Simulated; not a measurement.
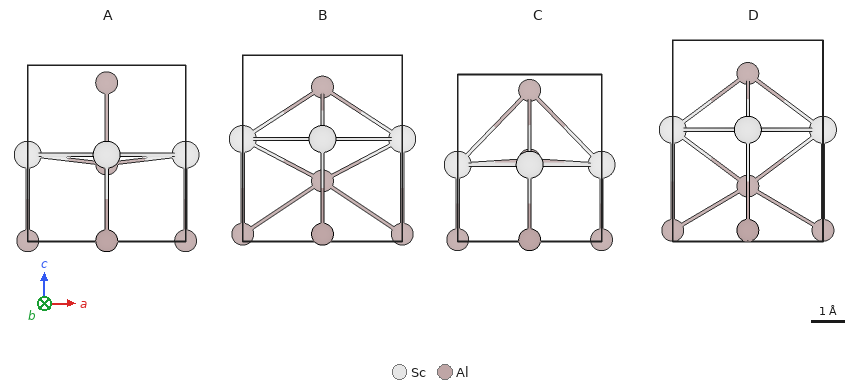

4 geometries from one relaxation of a crystal of ScAl2 (a generated structure, set up in P4mm) (coarse preliminary run), in shuffled order. Style: ball-and-stick. Shown: the cell of the calculation, along the b axis.

The calculation used DFT PBE, scalar-relativistic, plane waves, PAW. (plane-wave cutoff 420 eV; k-point mesh 4 × 4 × 4; occupations gaussian; smearing width 0.1 eV; no spin polarisation; cell and atoms relaxed; force threshold 0.04 eV/Å; at most 70 steps)

Put them in the order of the run, from the start to the converged end.

C, A, B, D. They are steps 0, 2, 5, 15, at +1648 meV per atom, +625 meV per atom, +72.2 meV per atom relative to the last. Over 11 accepted moves (15 points after the start) the energy falls by 1648 meV per atom. Largest force component: 3.7 eV/Å at the start, 0.0066 eV/Å at the end. The pressure goes from 43.35 to −0.05 GPa. The line search rejected the trial steps at points 8, 10 of the run, counted from 0. At 2 points the geometry stayed and the basis and grid were re-selected for the new cell (energy shift of 7.8 meV per atom at most each time). The largest move relative to the cell is that of an Al atom, 1.32 Å along −c. By element the largest moves are Al 1.32 Å, Sc 0.60 Å. The drawn cell changes as follows: a = b 4.450 → 4.649 Å (+4.5 %), c 5.168 → 6.224 Å (+20.4 %); the volume changes by +31.4 %. Some distances before and after: Al–Al 2.155 → 3.482 Å, Al–Sc 2.321 → 3.112 Å, Al–Sc 2.230 → 2.904 Å, Al–Al 3.321 → 2.698 Å. Bonds break: Al–Al (2.15 → 3.48 Å). Among the angles between lasting bonds that change: Sc–Al–Sc 172.5° → 106.3°, Sc–Al–Al 86.3° → 126.8°, Al–Al–Al 152.3° → 118.9°. The space group (tolerance 0.01 Å) goes from P4mm (No. 99) to P4/mmm (No. 123).

Cost: the PBE cell relaxation behind this (6 atoms in its input) took 34 s of wall time on one thread of Intel Xeon 6975P-C (Granite Rapids), with a peak memory of 0.42 GiB. Command: `dft run input.yaml --threads 1 --pin off --max-ram 2560MiB --backend cpu --events-out ev --progress --plain --runs-dir out`. The host was shared with other jobs. The program was a development build.
